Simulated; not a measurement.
System: a slab cut from TiPbO₃ (slab content Ti₃Pb₃O₉), space group Pm-3m (No. 221) (cell built by us, not taken from a database).

Structure:
```
CELL_PARAMETERS angstrom
3.96650 0.00000 0.00000
0.00000 3.96650 0.00000
0.00000 0.00000 3.96650
ATOMIC_POSITIONS crystal
Pb 0.00000 0.00000 0.00000
Ti 0.50000 0.50000 0.50000
O 0.00000 0.50000 0.50000
O 0.50000 0.50000 0.00000
O 0.50000 0.00000 0.50000
```

Method: spacing and rumpling of the atomic planes of a slab cut from the relaxed bulk cell along the Miller plane (conventional indices), bottom to top, after all atoms relax, plane waves with PAW datasets, Γ-centred k mesh. Level: PBE, no spin polarisation.

```csv
setting,value
space group in which the indices count,221
Miller index h,1
Miller index k,0
Miller index l,0
top plane,PbO
bottom plane,TiO2
planes,6
surface cell,"(1, 1)"
slab thickness as cut,9.92 Å
vacuum,15 Å
surface area,15.73 Å²
surface a,3.966 Å
surface b,3.966 Å
surface angle,90 °
slab atoms,15
wave cutoff,420 eV
k mesh,7×7×1
occupations,Gaussian
smearing width,0.05 eV
boundary,dipole corrected
```

What does the calculation give for the spacing change of each pair of planes? The cases: 1–2; 2–3; 3–4; 4–5; 5–6.

The least value, −0.197 Å, is that of 5–6, and the largest, 0.228 Å, that of 2–3.

```tsv
pair of planes	spacing change (Å)	spacing to next (Å)	content of the two planes
1–2	-0.191	1.792	TiO2 and PbO
2–3	0.228	2.212	PbO and TiO2
3–4	-0.138	1.845	TiO2 and PbO
4–5	0.217	2.200	PbO and TiO2
5–6	-0.197	1.786	TiO2 and PbO
```

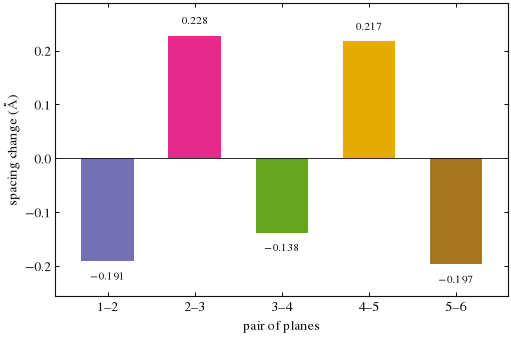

Caveats: an odd k mesh misses midpoints of the zone edge, so gap and band edges can be off; no spin-orbit coupling, which matters for these elements; xc potential rough in thin density.

Wall times: PBE cell relaxation (5 atoms), 4.6 s; PBE single point (2 runs, 5 to 15 atoms), 3 to 17 s each; PBE relaxation (15 atoms), 2 min. They ran on 4 threads of Arm Neoverse V1. Launch command: `dft run input.yaml --threads 4 --pin off --max-ram 9216MiB --backend cpu --events-out ev --progress --plain --runs-dir out`. Each time covers all that its run computed. The hosts were shared, so the times are rough. The program was a development build.
